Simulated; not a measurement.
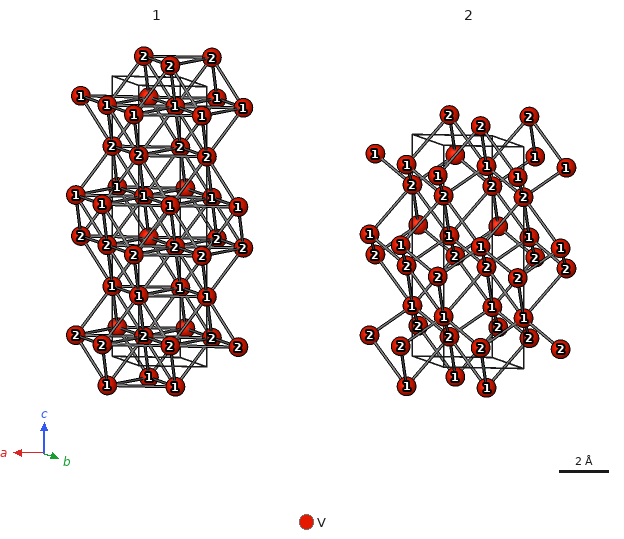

Two geometries of a crystal of V (built on the grey arsenic (A7)_166 type) (coarse preliminary run), drawn at one scale. One is the start of a relaxation, the other its converged end. The picture is a ball-and-stick view of the conventional cell (3 times the calculation's cell), seen from a free direction. Lengths and directions refer to the drawn axes.

All numbers below come from an electronic-structure code, DFT PBEsol, scalar-relativistic, plane waves, PAW. Settings: plane-wave cutoff 420 eV; k-point mesh 6 × 6 × 6; occupations gaussian; smearing width 0.1 eV; no spin polarisation; cell and atoms relaxed; force threshold 0.04 eV/Å; at most 70 steps.

> Which of the two is the end point?

Structure 1 is the relaxed one. Case: grey arsenic (A7) type (R-3m, No. 166). After 10 accepted moves (12 points after the start) the energy has fallen by 989 meV per atom. Largest force component: 4 eV/Å at the start, 0.00033 eV/Å at the end. Pressure: 0.25 GPa at the start and 0.00 GPa at the end. The SCF was repeated twice at an unchanged geometry on a basis and grid sized afresh for the cell, which shifted the energy by 24.3 meV per atom at most. The largest moves relative to the cell, 0.26 Å, are those of V1 and V2. V1 goes along +c. The drawn cell changes as follows: a = b 3.305 → 2.811 Å (−15.0 %), c 9.194 → 11.622 Å (+26.4 %); the volume changes by −8.6 %. Near-neighbour distances that change, for instance: V1–V1 3.305 → 2.811 Å, V1–V2 2.212 → 2.527 Å, V1–V2 (another image) 2.725 → 2.527 Å. Among the angles between lasting bonds that change: V2–V1–V2 96.7° → 67.6°, V2–V1–V2 93.4° → 112.4°, V2–V1–V2 164.8° → 180.0°. The space group stays R-3m (No. 166).

Run time: the PBEsol cell relaxation behind this (2 atoms in its input) took 18 s of wall time on one thread (processor not recorded). The program was a development build.
